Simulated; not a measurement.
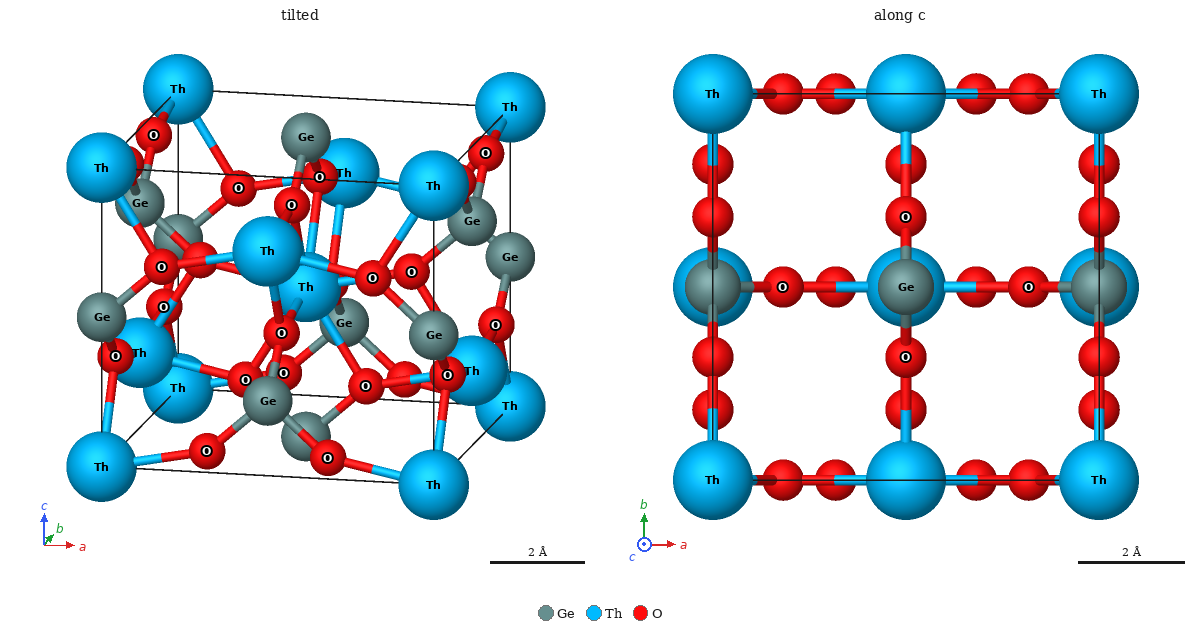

The structure above is drawn in ball-and-stick style and viewed slightly off an axis and along the c axis. Atoms at the boundary of the conventional unit cell (the box) are drawn once for each face, edge or corner they touch.

- Chemical formula ThGeO4.
- It takes space group I4_1/amd (No. 141) on a body-centred tetragonal lattice.
- One cell contains 4 Th, 4 Ge, 16 O, 24 atoms in all.
- Each Ge atom is coordinated by four O in a distorted tetrahedral arrangement at about 1.8 Å. Th is coordinated by eight O at about 2.4 to 2.5 Å. The neighbours of O are two Th and one Ge (about 2.4 to 2.5 Å to Th, 1.8 Å to Ge).
- The bonds build a three-dimensional framework.

Provenance: a structure type known for this compound. Earlier steps of the study may have refined or changed the cell and positions. The program was used for an electronic-structure calculation on it.

A run of the PBE single point with spin-orbit coupling behind this (12 atoms in its input) took 30 s of wall time on 8 threads (processor not recorded). The program was a development build.
